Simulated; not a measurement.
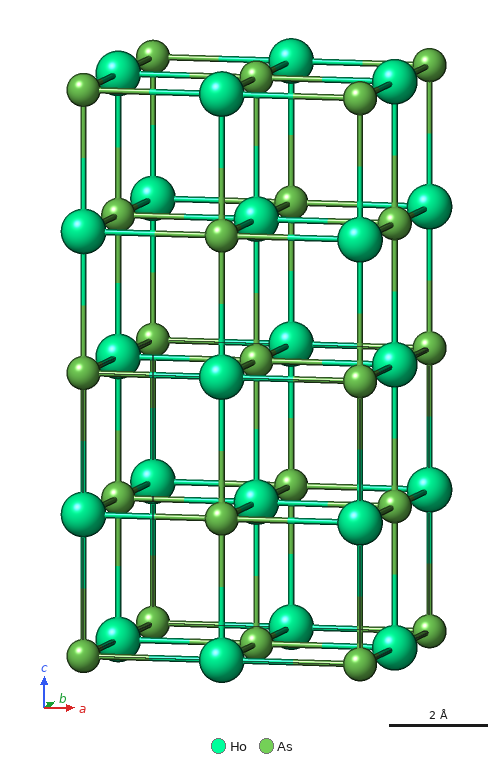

A ball-and-stick rendering, viewed slightly off an axis. 1×1×2 cells are drawn; the solid outline is the conventional unit cell.

The material is HoAs. The symmetry is that of Fm-3m (No. 225), on a face-centred cubic lattice. It belongs to the family called rock salt (NaCl type). Content of the cell: 4 Ho, 4 As (Z = 4). Ho bonds to six As in an octahedral arrangement at about 2.9 Å. Each As atom has six Ho in an octahedral arrangement at about 2.9 Å around it. The bonds build a three-dimensional framework.

Starting structure: a structure type known for this compound. The cell was then strained or its atoms displaced on purpose. It went into a calculation with the program.

The r2SCAN single point behind this (2 atoms in its input) took 2.7 min of wall time on 2 threads of Arm Neoverse V2, with a peak memory of 1.4 GiB. The host was shared with other jobs. The program was a development build.
